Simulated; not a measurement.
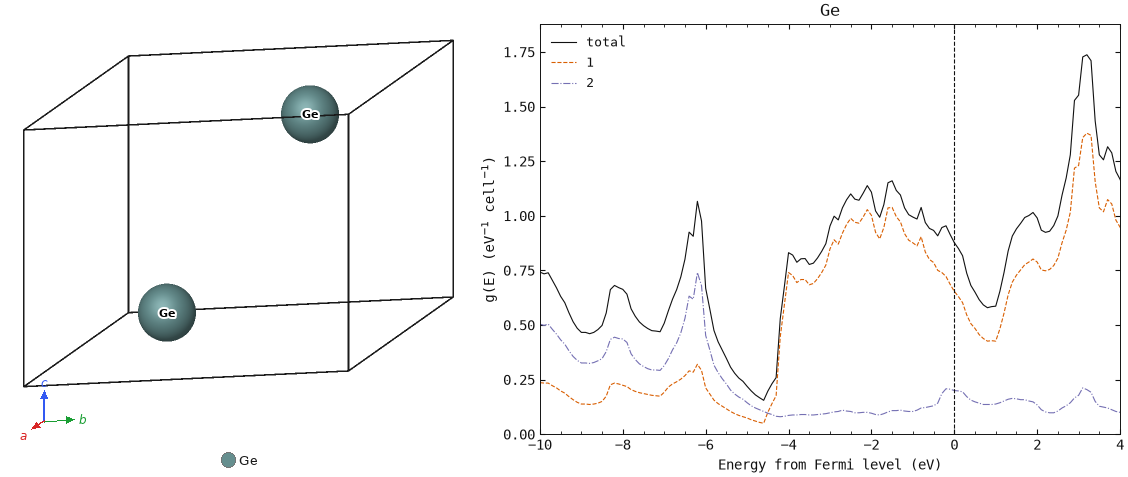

Density of states, beside the structure. Energies are counted from the Fermi level. The partial curves are projected on Löwdin-orthogonalised atomic shells.

Calculation on Ge, space group P-3m1, 2 atoms in the cell.

Level of theory: DFT PBE, scalar-relativistic, plane waves, PAW, no spin polarisation, 18×18×18 k mesh, 420 eV cutoff.

### Assign each number in the legend. The candidates: Ge 4p, Ge 4s.

1 is Ge 4p; 2 is Ge 4s.

### What is the density of states at the Fermi level?

It is a metal. The density of states at the Fermi level is about 0.88 per eV and cell (mean within 0.25 eV), or 0.44 per atom.

The structure is an invented one, so it need not be a known or stable phase.

Run time: the PBE single point behind this (2 atoms in its input) took 80 s of wall time on one thread of Arm Neoverse V1, with a peak memory of 0.81 GiB. The host was shared, so the time is rough. The program was a development build.
